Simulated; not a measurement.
Run report: MgSc, single-point calculation

The run: single-point calculation of MgSc (Pm-3m, 2 atoms in the cell). Method and program: DFT, r2SCAN, all-electron datasets made for the crystal, spin-polarised.

Some settings of this run were made unusual or wrong on purpose. Figures and captions count atoms from 1; the log counts them from 0 in places.

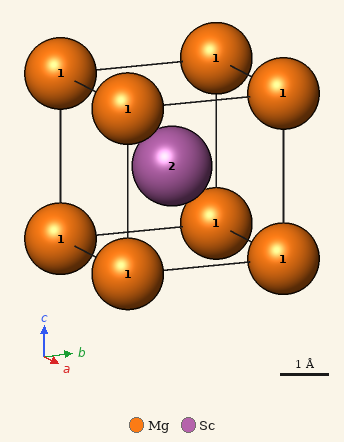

**Figure 1.** The structure (spheres-only view of the cell of the calculation, seen slightly off an axis; atoms are numbered from 1 in the order of the input). An atom can appear more than once, as a periodic image.

### Input
```yaml
crystal:
  lattice:
    - [3.5984876219, 0.0, 0.0]
    - [0.0, 3.5984876219, 0.0]
    - [0.0, 0.0, 3.5984876219]
  atoms:
    - { symbol: Mg, position: [0.0, 0.0, 0.0] }
    - { symbol: Sc, position: [0.5, 0.5, 0.5] }
kpoints:
  mp_grid: { grid: [12, 12, 12] }
scf:
  occupations: { method: fermi_dirac, width: 0.05 }
  max_iter: 75
hamiltonian:
  xc: r2scan
  pseudopotentials: { kind: all_electron, datasets: crystal }
output:
  forces: true
  stress: true
  eigenvalues: true
  efg: { contact_densities: true }
magnetization:
  spin_polarized: true
  initial_magnetization: 7
```

Machine: 1 thread of Arm Neoverse V1, 112 GiB of memory available, shared host.

Launched with:
```bash
dft run input.yaml --threads 1 --pin off --max-ram 2048MiB --backend cpu --events-out ev --progress --plain --runs-dir out
```

### Output
```
Warning: where an SCF of this run starts from atoms to list the orders of its open shells, Sc (site 1, from 0) starts with 1.00 μB on its 3d shell, in the place of the 3.50 μB that the deck gives it: its open shells can hold no more by Hund's first rule. To start from spheres of the given moment, type scf.initial_density.shell_occupations: []
hamiltonian.pseudopotentials.datasets: crystal makes datasets for this crystal and solves the spheres of its atoms anew in each pass: cutoff 200.0 eV, the density's 1400.0 eV; recipe 6bb8a5d21f3e.33.16, for an error of 0.50 meV an atom under PBE, 1.0 meV for the cell; an energy difference from a run of another recipe may be off by several times the error for the cell, under r2SCAN by more, where some 0.1 meV an atom stays at smaller errors; Mg in spheres of 1.376 Å, 10 of its electrons in bands; Sc in spheres of 1.376 Å, 11 of its electrons in bands
Engine: dft, aarch64-unknown-linux-gnu
Pseudopotentials: kind: all_electron
Pseudopotential: Mg, paw, valence charge 10, recommended cutoff 200 eV (normal), crystal/all_electron/r2scan/scalar/gaussian/Mg, Koelling and Harmon's equation, gaussian nucleus
Pseudopotential: Sc, paw, valence charge 11, recommended cutoff 200 eV (normal), crystal/all_electron/r2scan/scalar/gaussian/Sc, Koelling and Harmon's equation, gaussian nucleus
Functional definition: r2SCAN
  parameter k0 = 0.174
  parameter k1 = 0.065
  parameter a1 = 4.9479
  exchange = r2scan_x(k0 = k0, k1 = k1, a1 = a1)
  correlation = r2scan_c
a search for the magnetic state begins, with frozen cores and fixed partial waves. It gives no result and prints no iterations
the search for the magnetic state of this step took 23 SCF iterations with frozen cores. It stayed in its first state, in which the spheres begin
Crystal: 2 atoms, lattice volume = 46.597 Å³
Basis set: ecut = 200 eV, 305 PW (Γ), exchange–correlation on 72×72×72 points (27 copies of the dense FFT grid, shifted against one another)
Bands: 18, of which v1, the nominal top of the filled ones, is band 11 counted from 1 (10 counted from 0)
Symmetry: 48 space group operations
Space group: Pm-3m (ITA 221), of the structure as read, at distance tolerance 3.6e-5 Å
Magnetic group: BNS 221.92 (UNI 1594), of the structure as read, at distance tolerance 3.6e-5 Å
k-points: 84 of 1728
Non-local potential: Mg, projectors of the file, l = 0: 3, l = 1: 3
Non-local potential: Sc, projectors of the file, l = 0: 2, l = 1: 2, l = 2: 2
PAW form: soft (Blöchl's): semilocal exchange-correlation on the pseudo side does not see the compensation charge
PAW one-centre angular grid: Mg, 302 points (default); XC on its mesh's 2015 points in the sphere
PAW one-centre angular grid: Sc, 590 points (default); XC on its mesh's 1957 points in the sphere
Initial density: read from a saved state, or passed on in memory by an earlier SCF of this step, an earlier step, the calling program or the single point that the run made first
Starting moments: Σ|m| = 7 μB on 2 of 2 sites; this step starts from the density that it was given
Initial wavefunctions: pseudopotential atomic-orbital guess
Functional: x = r2scan, c = r2scan; τ floored in thin density (d = 2e-4 eV/Å³)
iter 1 solved again at ethr=1.08e-5 eV; its pass at ethr=1.00e-1 eV (dr2=2.26e-3 eV) is discarded
SCF iter   1: F=—  HF=-26255.025679 eV  |F-HF|=—  |Δ(HF+E_count)|=         —  Δρ=1.18e-3 (↑1.18e-3 ↓1.13e-3)  dr2=7.59e-4  dr2_τ=9.36e-6  dr2_m=1.40e-6  M=0.183 μB ∫|m|=0.184 μB  β_m=1.20  ethr=1.08e-5  ⟨swp⟩=5.1  Hψ=22788  notcnv=2
preconditioner: auto → none  [metal: Δε(μ)=0.005 eV  Ē_g=5.861 eV  σ=0.050 eV  W_gap=0.03  n_scr=6 (ndim 8)  ℏωp=12.2 eV  f_vac=0.000  D(μ)=2.12/eV (n_scr^D=18)]
SCF iter   2: F=—  HF=-26255.023994 eV  |F-HF|=—  |Δ(HF+E_count)|=   1.69e-3  Δρ=9.09e-4 (↑9.09e-4 ↓8.76e-4)  dr2=5.52e-4  dr2_τ=1.53e-7  dr2_m=5.68e-7  M=0.185 μB ∫|m|=0.186 μB  β_m=1.20  ethr=3.62e-6  ⟨swp⟩=3.0  Hψ=7219  notcnv=0  κ⁻¹=1.0e0(r=1)
SCF iter   3: F=—  HF=-26255.026188 eV  |F-HF|=—  |Δ(HF+E_count)|=   2.19e-3  Δρ=3.00e-4 (↑2.70e-4 ↓3.00e-4)  dr2=6.29e-5  dr2_τ=2.02e-6  dr2_m=4.74e-7  M=0.188 μB ∫|m|=0.189 μB  β_m=1.20  ethr=2.63e-6  ⟨swp⟩=3.3  Hψ=7816  notcnv=0  κ⁻¹=1.0e0(r=1)
SCF iter   4: F=—  HF=-26255.026627 eV  |F-HF|=—  |Δ(HF+E_count)|=   4.39e-4  Δρ=1.66e-4 (↑1.66e-4 ↓1.62e-4)  dr2=2.19e-5  dr2_τ=8.28e-8  dr2_m=1.50e-8  M=0.188 μB ∫|m|=0.189 μB  β_m=1.20  ethr=2.99e-7  ⟨swp⟩=3.0  Hψ=13834  notcnv=0  κ⁻¹=1.3e-2(r=2)
SCF iter   5: F=—  HF=-26255.026625 eV  |F-HF|=—  |Δ(HF+E_count)|=   1.69e-6  Δρ=6.34e-5 (↑6.27e-5 ↓6.34e-5)  dr2=2.88e-6  dr2_τ=5.89e-8  dr2_m=7.17e-9  M=0.188 μB ∫|m|=0.189 μB  β_m=1.20  ethr=1.04e-7  ⟨swp⟩=4.0  Hψ=6396  notcnv=0  κ⁻¹=1.3e-3(r=3)
SCF iter   6: F=—  HF=-26255.026627 eV  |F-HF|=—  |Δ(HF+E_count)|=   1.93e-6  Δρ=3.26e-5 (↑2.87e-5 ↓3.26e-5)  dr2=1.80e-6  dr2_τ=2.74e-9  dr2_m=7.52e-9  M=0.188 μB ∫|m|=0.189 μB  β_m=1.20  ethr=1.37e-8  ⟨swp⟩=4.0  Hψ=5935  notcnv=0  κ⁻¹=6.2e-4(r=4)
iter 7 solved again at ethr=3.33e-10 eV; its pass at ethr=8.59e-9 eV (dr2=7.00e-8 eV) is discarded
SCF iter   7: F=—  HF=-26255.026626 eV  |F-HF|=—  |Δ(HF+E_count)|=   1.39e-6  Δρ=9.07e-6 (↑5.52e-6 ↓9.07e-6)  dr2=7.15e-8  dr2_τ=4.12e-9  dr2_m=7.21e-9  M=0.189 μB ∫|m|=0.190 μB  β_m=1.20  ethr=3.33e-10  ⟨swp⟩=4.0  Hψ=11812  notcnv=0  κ⁻¹=2.5e-5(r=5)
SCF iter   8: F=—  HF=-26255.026626 eV  |F-HF|=—  |Δ(HF+E_count)|=   3.31e-7  Δρ=7.69e-6 (↑7.69e-6 ↓4.53e-6)  dr2=1.05e-7  dr2_τ=7.50e-11  dr2_m=2.00e-9  M=0.189 μB ∫|m|=0.190 μB  β_m=1.20  ethr=3.33e-10  ⟨swp⟩=4.0  Hψ=7728  notcnv=0  κ⁻¹=5.9e-7(r=6)
SCF iter   9: F=—  HF=-26255.026626 eV  |F-HF|=—  |Δ(HF+E_count)|=   1.26e-8  Δρ=3.10e-6 (↑3.10e-6 ↓1.93e-6)  dr2=1.31e-9  dr2_τ=6.87e-11  dr2_m=2.29e-9  M=0.189 μB ∫|m|=0.190 μB  β_m=1.20  ethr=3.33e-10  ⟨swp⟩=3.5  Hψ=5937  notcnv=0  κ⁻¹=1.1e-7(r=7)
SCF iter  10: F=—  HF=-26255.026629 eV  |F-HF|=—  |Δ(HF+E_count)|=   2.68e-6  Δρ=4.61e-6 (↑4.38e-6 ↓4.61e-6)  dr2=4.69e-9  dr2_τ=8.90e-10  dr2_m=1.06e-9  M=0.189 μB ∫|m|=0.190 μB  β_m=1.20  ethr=6.23e-12  ⟨swp⟩=4.8  Hψ=8687  notcnv=0  κ⁻¹=1.1e-7(r=7)
SCF iter  11: F=—  HF=-26255.026629 eV  |F-HF|=—  |Δ(HF+E_count)|=   1.39e-7  Δρ=3.26e-6 (↑3.09e-6 ↓3.26e-6)  dr2=3.88e-9  dr2_τ=1.77e-11  dr2_m=9.21e-10  M=0.190 μB ∫|m|=0.191 μB  β_m=1.20  ethr=6.23e-12  ⟨swp⟩=4.4  Hψ=7947  notcnv=0  κ⁻¹=8.0e-8(r=8)
SCF iter  12: F=—  HF=-26255.026629 eV  |F-HF|=—  |Δ(HF+E_count)|=   5.22e-8  Δρ=1.42e-6 (↑1.30e-6 ↓1.42e-6)  dr2=2.90e-10  dr2_τ=5.76e-12  dr2_m=4.34e-10  M=0.190 μB ∫|m|=0.191 μB  β_m=1.20  ethr=6.23e-12  ⟨swp⟩=4.2  Hψ=6804  notcnv=0  κ⁻¹=3.2e-6(r=8)
SCF iter  13: F=—  HF=-26255.026629 eV  |F-HF|=—  |Δ(HF+E_count)|=   3.01e-8  Δρ=1.67e-6 (↑1.62e-6 ↓1.67e-6)  dr2=8.91e-10  dr2_τ=5.92e-12  dr2_m=1.61e-10  M=0.190 μB ∫|m|=0.191 μB  β_m=1.20  ethr=1.38e-12  ⟨swp⟩=5.0  Hψ=8790  notcnv=0  κ⁻¹=6.2e-7(r=8)
SCF iter  14: F=—  HF=-26255.026629 eV  |F-HF|=—  |Δ(HF+E_count)|=   2.19e-8  Δρ=1.07e-6 (↑8.76e-7 ↓1.07e-6)  dr2=4.36e-10  dr2_τ=1.49e-12  dr2_m=1.31e-10  M=0.190 μB ∫|m|=0.191 μB  β_m=1.20  ethr=1.38e-12  ⟨swp⟩=5.1  Hψ=7870  notcnv=0  κ⁻¹=2.9e-6(r=8)
SCF iter  15: F=—  HF=-26255.026629 eV  |F-HF|=—  |Δ(HF+E_count)|=   5.20e-9  Δρ=4.77e-7 (↑3.85e-7 ↓4.77e-7)  dr2=8.37e-11  dr2_τ=3.62e-14  dr2_m=3.53e-12  M=0.191 μB ∫|m|=0.192 μB  β_m=1.20  ethr=1.38e-12  ⟨swp⟩=4.9  Hψ=7668  notcnv=0  κ⁻¹=1.6e-5(r=8)
SCF iter  16: F=—  HF=-26255.026629 eV  |F-HF|=—  |Δ(HF+E_count)|=  4.58e-10  Δρ=2.61e-7 (↑2.61e-7 ↓2.34e-7)  dr2=2.86e-11  dr2_τ=2.19e-15  dr2_m=7.01e-13  M=0.191 μB ∫|m|=0.192 μB  β_m=1.20  ethr=1.00e-12  ⟨swp⟩=3.9  Hψ=5648  notcnv=0  κ⁻¹=6.1e-5(r=8)
SCF iter  17: F=-26255.026629 eV  HF=-26255.026629 eV  |F-HF|=6.55e-11  |Δ(HF+E_count)|=  1.27e-10  Δρ=1.30e-7 (↑1.30e-7 ↓1.29e-7)  dr2=8.04e-12  dr2_τ=3.12e-15  dr2_m=7.56e-13  M=0.191 μB ∫|m|=0.192 μB  ethr=1.00e-12  ⟨swp⟩=3.2  Hψ=5347  notcnv=0
SCF 1 converged in 17 iterations: F = -26255.026629 eV  dr2 = 8.04e-12
  Residual-converged pass: ⟨swp⟩=1.7  Hψ=3276  notcnv=0  max |occ|·‖R‖ = 5.3e-6 eV (tolerance 5.3e-6 eV)  dr2=8.00e-12  dr2_τ=3.09e-15  dr2_m=7.57e-13  dr2_onsite=4.63e-8  max |Δocc| = 2.1e-12
  greatest PAW one-centre occupation: 1.008 electrons in one spin orbital (limit 2), on the Mg atom at site 0 (counted from 0), in its partial waves of l = 1
```

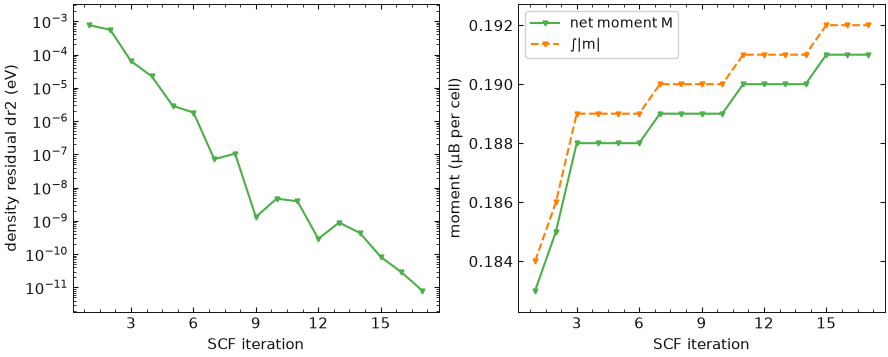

**Figure 2.** Convergence of the self-consistent field: density residual dr2 and magnetic moment against the SCF iteration. The residual falls unevenly and jumps up by a factor of two or more 2 times on the way down. The net moment stays at 0.2 μB per cell.

```
this state was not tested for a lower state beside it, because the mixer in use, unlike msr1, does not test its closes by its own steps (another_mixer; see scf.mixing.algorithm and scf.lower_state_search)
SCF converged after 17 iterations
Magnetization: 0.1906 μB (10.5953 up, 10.4047 down)
Absolute magnetization: 0.1917 μB (∫|ρ↑−ρ↓|)
Spin contamination: -0.0337 ħ² per cell (⟨S²⟩ above its minimum at these occupations)
Per-site moments (μB) at R_I (Å): [(0.005794514748435139, 1.2855074495048167), (0.11147431197950841, 1.2855074495048167)]
Free energy (F): -26255.026629 eV
Harris-Foulkes:  -26255.026629 eV  (|F-HF|=6.55e-11)
Internal energy: -26255.009344 eV  (E = F + TS)
E sigma→0 (E₀):  -26255.017986 eV
Entropy (-TS):   -0.017285 eV (-8.642 meV/atom)
Past the cutoff: the bands carry plane waves up to 2.50 times it, of which those up to 1.5 times it add -0.001154 eV an atom, each by itself; the spheres take 0.000534 eV an atom off the energy for waves past 2.50 times it
Past the cutoffs: a stress includes 0.0118 GPa for waves and charges beyond them, in addition to the slope of what the spheres take
In the spheres:  the bands' charges fall short by 8.7e-7 e at most (sound up to 1e-3)
Fermi energy:    7.608962 eV
--- Per-component energies (eV) ---
  E_band       = -546.720603
  E_kinetic    = 102.790563
  E_local      = -1174.662443  (includes V_loc(G=0)·N_el)
  E_nonlocal   = -885.419887
  E_hartree    = 587.328380
  E_xc         = -51.018008
  E_vxc        = -73.929649  (∫ρ·V_xc dr)
  E_paw        = -27303.562601  (= ΣΔE_a)
  E_vpaw       = -3771.920774  (= ΣTr[D̂ρ^β])
  E_vtau       = 4.657110  (kinetic-family band-sum trace: ∫τ·v_τ [+ j·A + Jᵃ·Aᵃ] dr)
  E_ewald      = -1607.573100
  E_smearing   = -0.017285  (= −TS)
  E_closure    = 4077.107753  (closes the sum)
  Σ components = -26255.026629   (vs F -26255.026629, Δ=-3.64e-12)
  The terms above E_closure are by the made datasets' own strengths, without shells solved beside the bands.
--- Forces (eV/Å), atoms counted from 1 ---
  atom   1  Mg    -0.00000000    -0.00000000    -0.00000000
  atom   2  Sc     0.00000000    -0.00000000     0.00000000
  max |Σ_I F_I| component: 2.91e-29 eV/Å
--- Stress (GPa, compression-positive) ---
       -0.010022       0.000000       0.000000
        0.000000      -0.010022       0.000000
        0.000000       0.000000      -0.010022
  P = ⅓ Tr σ = -0.0100 GPa (-0.100 kbar)
--- PAW observables at the nuclei: V_zz in 10²¹ V/m², potentials from the cell's mean, atoms counted from 1 ---
  atom   1  Mg V_zz =    -0.000000   η = 0.0000   by run symmetry: forbidden
            electrostatic potential = -1102.365503 V   contact ρ = 7788.919827 e/Å³   contact ρ_s (e/Å³): all electrons -0.113913, valence -0.108840
  atom   2  Sc V_zz =    -0.000000   η = 0.0000   by run symmetry: forbidden
            electrostatic potential = -2365.739149 V   contact ρ = 48528.366213 e/Å³   contact ρ_s (e/Å³): all electrons +0.046660, valence +0.188464
--- Band table (eV; the first three rows and the last of 168) ---
  k-point 0 ↑: bands = ["-70.4076", "-44.4737", "-35.5176", "-35.5176", "-35.5176", "-22.0559", "-22.0559", "-22.0559", "1.2091", "7.4013", "7.4013", "10.1925", "10.1925", "10.1925", "13.0432", "13.0432"]
  k-point 1 ↑: bands = ["-70.4076", "-44.4733", "-35.5179", "-35.5175", "-35.5175", "-22.0618", "-22.0554", "-22.0554", "1.3022", "7.3660", "7.4389", "10.0745", "10.0745", "10.2013", "12.5655", "13.2327"]
  k-point 2 ↑: bands = ["-70.4076", "-44.4722", "-35.5187", "-35.5174", "-35.5174", "-22.0781", "-22.0541", "-22.0541", "1.5787", "7.2021", "7.5451", "9.8016", "9.8016", "10.2255", "11.7416", "13.7220"]
  k-point 83 ↓: bands = ["-70.4072", "-44.3457", "-35.5210", "-35.5210", "-35.5210", "-22.0077", "-22.0077", "-22.0077", "6.6271", "6.6271", "6.6271", "10.6950", "10.6950", "10.6950", "11.0605", "11.0605"]
```

### What the run reported

| quantity | value |
| --- | --- |
| outcome | converged |
| space group (tolerance 0.01 Å) | Pm-3m (221) |
| electrons in bands | 21 |
| free energy | −26255.0266 eV |
| Fermi energy | 7.609 eV |
| net moment of the cell | 0.19 μB |
| integrated absolute moment | 0.19 μB |
| pressure | −0.01 GPa |
| largest force (length of the vector) | under 0.001 eV/Å |
| wall time | 70 s |
| peak memory | 0.76 GiB |

### Remarks

This input holds a deliberate fault: a spin that needn't suit the system (`magnetization`). It hardly changed the energy here: the run converged to that of the sound run within 1 meV per atom. Warnings of the run: no lower state was ruled out.
